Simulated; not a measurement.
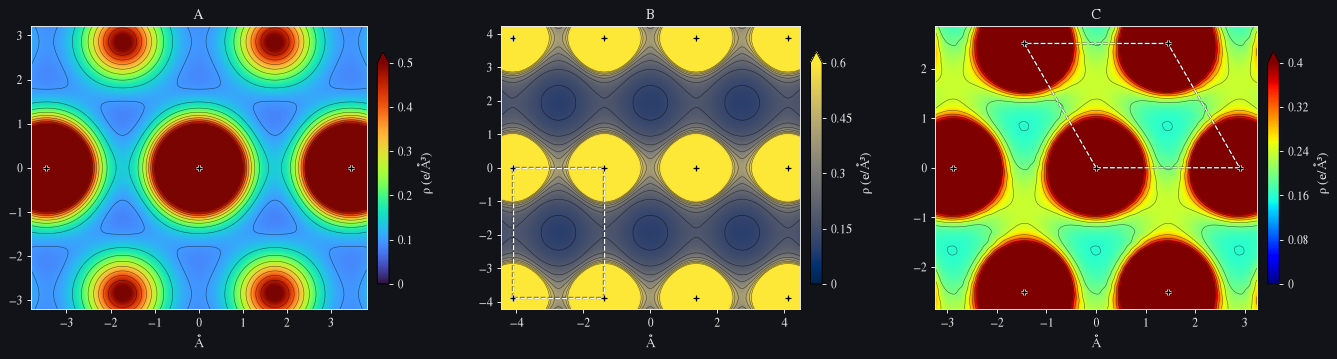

The valence electron density of 3 systems, each on a plane through atoms (crosses mark nuclei in the plane).

Method: DFT, PBE, plane waves (420 eV) with PAW, scalar-relativistic.

System 1: Sb, the (100) plane of the conventional cell. Space group P6₃/mmc; set up as Sb, hcp; a generated structure, not necessarily the stable one; changed on purpose from its base cell (volume × 1.08); computed pressure about −4 GPa in this cell.

```cif
data_structure
_symmetry_space_group_name_H-M 'P 1'
_symmetry_Int_Tables_number 1
_cell_length_a 3.4563
_cell_length_b 3.4563
_cell_length_c 5.7233
_cell_angle_alpha 90.000
_cell_angle_beta 90.000
_cell_angle_gamma 120.000
_cell_volume 59.21
loop_
_atom_site_label
_atom_site_type_symbol
_atom_site_fract_x
_atom_site_fract_y
_atom_site_fract_z
_atom_site_occupancy
Sb1 Sb 0.33333 0.66667 0.25000 1
Sb2 Sb 0.66667 0.33333 0.75000 1
```

System 2: Ti, the (001) plane of the conventional cell. Space group P6₃/mmc; set up as Ti, dhcp; a generated structure, not necessarily the stable one; changed on purpose from its base cell (volume × 0.96); computed pressure about 5 GPa in this cell; computed without spin polarisation.

System 3: Ta, the (110) plane of the conventional cell. Space group Pm-3m; set up as Ta, simple cubic; a generated structure, not necessarily the stable one; a base cell at its own volume; computed without spin polarisation.

> Match each panel to its system.

Panel A is system 1, Sb: the plane holds Sb. Sb–Sb (3.46 Å): the density is about 0.14 e/Å³ at the midpoint. Panel B is system 3, Ta: the plane holds Ta. Ta–Ta (2.74 Å): ρ is about 0.4 e/Å³ halfway. Panel C is system 2, Ti: the plane holds Ti.

Time and hardware: 3 timed runs behind this (PBE equation of state) took 2.3 to 13 s of wall time each, on one thread of Intel Xeon Platinum 8259CL (Skylake/Cascade Lake). Launch command: `dft run input.yaml --threads 1 --pin off --max-ram 3584MiB --backend cpu --events-out ev --progress --plain --runs-dir out`. The hosts were shared with other jobs. The program was a development build.
